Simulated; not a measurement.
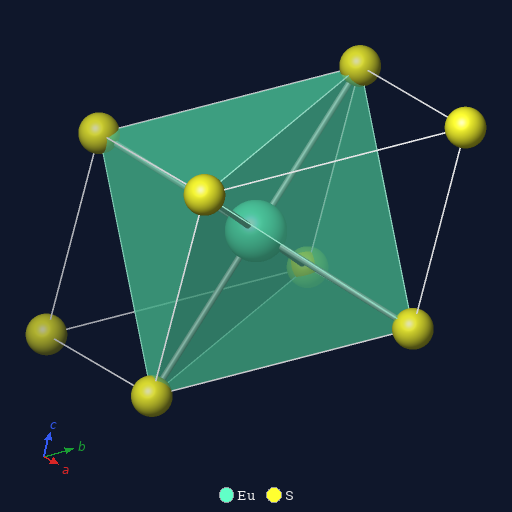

System: EuS, space group Fm-3m (No. 225) (cell built by us, not taken from a database). The picture shows the cell.

Starting cell:
```
CELL_PARAMETERS angstrom
0.00000 2.97850 2.97850
2.97850 0.00000 2.97850
2.97850 2.97850 0.00000
ATOMIC_POSITIONS crystal
Eu 0.50000 0.50000 0.50000
S 0.00000 0.00000 0.00000
```

Input of one of the runs behind the figure:
```
crystal:
  lattice:
    - [0.0, 2.978501867, 2.978501867]
    - [2.978501867, 0.0, 2.978501867]
    - [5.957003734, 5.957003734, 0.0]
  atoms:
    - { symbol: Eu, position: [0.5, 0.5, 0.25], spin: 7.0 }
    - { symbol: S, position: [0.0, 0.0, 0.0] }
    - { symbol: Eu, position: [0.5, 0.5, 0.75], spin: -7.0 }
    - { symbol: S, position: [0.0, 0.0, 0.5] }
basis:
  ecutwfc: 420
  ecutrho_ratio: 4
kpoints:
  mp_grid: { grid: [8, 8, 4] }
hamiltonian:
  xc: lda
  hubbard: { sites: [{ species: Eu, l: f, u_eff: 7.0 }] }
scf:
  occupations: { method: gaussian, width: 0.05 }
  lower_state_search: "off"
output:
  forces: true
  stress: true
  eigenvalues: true
  populations: true
  hubbard: { sites: [{ species: Eu, l: f }] }
  write_density: true
  write_potential: true
  elf: true
  volumetric_format: npy
magnetization:
  spin_polarized: true
checkpoint:
  read: start.run
  write: ck
  compress: false
  write_wavefunctions: false
  write_every: 100000
```

Launched with:
```bash
dft run input.yaml --threads 4 --pin off --max-ram 9216MiB --backend cpu --events-out ev --progress --plain --runs-dir out
```

Computed with an electronic-structure code: plane-wave density functional theory, PAW datasets, Gaussian smearing 0.05 eV: magnetic starts at the geometry given; energies counted from the first row's state on a like mesh; signs (u up, d down) over the magnetic atoms in order; propagation vectors in reciprocal vectors of the given cell. Level: LDA+U, collinear spin. Hubbard U_eff: Eu 7 eV.

- PAW set: soft_2
- wave cutoff: 420 eV
- k mesh of first row: 8×8×8

Key: 1 = ferromagnetic (signs u); 2 = no spin polarisation; 3 = antiferromagnetic, doubled cell, propagation vector 0, 0, 1/2 (signs ud); 4 = antiferromagnetic, doubled cell, propagation vector 0, 1/2, 1/2 (signs ud); 5 = small parallel starting moments (signs u).

Describe the result: the energy relative to the first start of each magnetic start.

Among these starts the lowest are no. 1 and no. 5, which are equal within what the calculation resolves; the next, no. 3, is 1 meV/atom higher.

```csv
magnetic start,energy relative to the first start (meV/atom),largest moment (μB),pressure (GPa),gap on the k mesh (eV)
no. 1,0,6.862,-3.87,0.760
no. 2,5332,0.000,-7.93,0.000
no. 3,1,6.864,-3.80,1.307
no. 4,3,6.857,-3.79,1.211
no. 5,0,6.862,-3.87,0.760
```

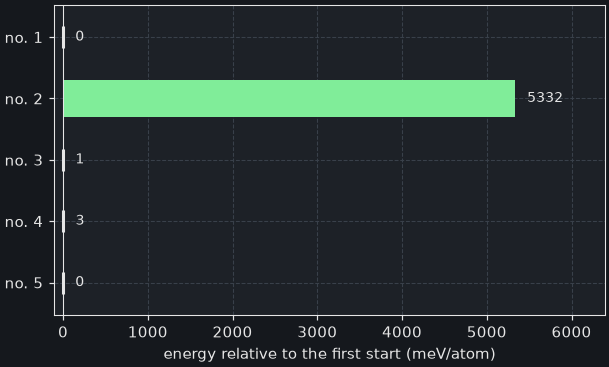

Time and hardware: 5 of the runs behind this (LDA+U single point; inputs of 2 to 4 atoms) needed 0.95 to 2.8 s of wall time each (median 2.3 s), on 4 threads of Intel Xeon 6975P-C (Granite Rapids). The hosts were shared, and the program was a development build.
